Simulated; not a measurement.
MgZnO₂

The calculation's input:

```
crystal:
  lattice:
    - [1.6386654, 0.94608391, 5.3518588]
    - [-1.6386654, 0.94608391, 5.3518588]
    - [0.0, -1.89216782, 5.3518588]
  atoms:
    - { symbol: Mg, position: [0.5, 0.5, 0.5] }
    - { symbol: Zn, position: [0.0, 0.0, 0.0] }
    - { symbol: O, position: [0.125, 0.125, 0.125] }
    - { symbol: O, position: [0.625, 0.625, 0.625] }
basis:
  ecutwfc: 420
kpoints:
  mp_grid: { grid: [12, 12, 12] }
hamiltonian:
  xc: pbe
scf:
  occupations: { method: gaussian, width: 0.02 }
output:
  forces: true
  stress: true
  eigenvalues: true
  write_density: true
  write_potential: true
  elf: true
  volumetric_format: npy
relax:
  adjacent_minimum: "off"
  f_tol: 0.01
  max_steps: 80
  cell: { stress_tol: 0.05 }
```

Launched as:

```sh
dft run input.yaml --threads 1 --pin off --max-ram 2560MiB --backend cpu --events-out ev --progress --plain --runs-dir out
```

Below, planes, directions and counts refer to the conventional cell (a = 3.27 Å, b = 3.27 Å, c = 15.90 Å, α = 90.00°, β = 90.00°, γ = 120.00°).

The fields are those of the relaxed geometry.

Space group R3m; a structure generated by program, which may or may not match a known phase.

All numbers below come from an electronic-structure code, DFT PBE, scalar-relativistic, plane waves, PAW.

Core electrons are frozen (PAW), and the valence fields are smoothed inside the atomic spheres.

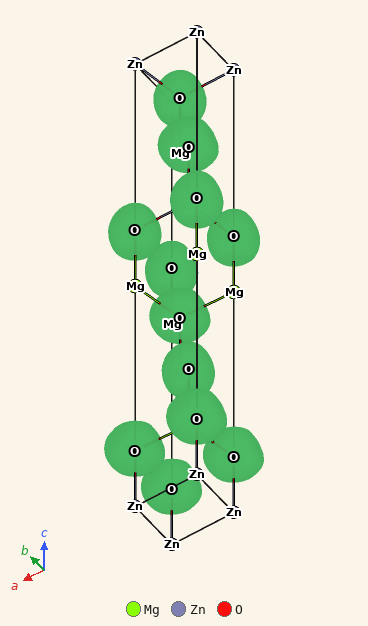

Figure 1. Isosurface of the electron localisation function at 0.65 (green), seen at an oblique angle. Only the valence region is drawn (cores and ρ < 0.01 e/Å³ removed). Sticks mark near contacts.

### Identify the bonds, lone pairs and shells in this picture.

The surface consists of six regions wrapped around O (the valence shell of each), counted in one cell of 12 atoms. Any copies at cell faces, edges or corners count once. Along the contacts the grid gives the following. Mg–O (1.99 Å): the ELF peaks at about 0.85 in the valence shell of O, 0.7 Å from its nucleus, and is about 0.35 at the midpoint: a largely ionic contact. Zn–O (2.00 Å): the ELF peaks at about 0.80 in the valence shell of O, 0.6 Å from its nucleus, and is about 0.25 at the midpoint; no shared electron pair shows on this line.

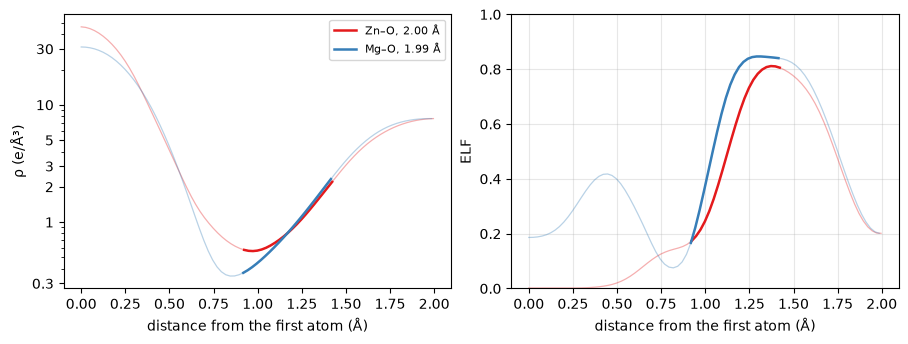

Figure 2. Valence charge density (pseudo) and ELF along straight lines between neighbouring atoms. Thin, pale parts lie inside the atomic spheres.

### Compare the contacts.

Zn–O (2.00 Å): ρ is about 0.57 e/Å³ halfway; the ELF peaks at about 0.80 in the valence shell of O, 0.6 Å from its nucleus, and is about 0.25 at the midpoint; no localised pair shows between them.
Mg–O (1.99 Å): ρ is about 0.44 e/Å³ halfway; the ELF peaks at about 0.85 in the valence shell of O, 0.7 Å from its nucleus, and is about 0.35 at the midpoint; an ionic contact with no shared pair.

### Does the calculation give a band gap?

It is gapped, with a Kohn–Sham gap of 1.6 eV on the k-point mesh, an upper bound to the gap of this method.

Time and hardware: the PBE cell relaxation behind this (4 atoms in its input) took 2.3 min on one thread of Intel Xeon at 2.7 GHz, with a peak memory of 0.53 GiB. The host was shared with other jobs. The program was a development build.
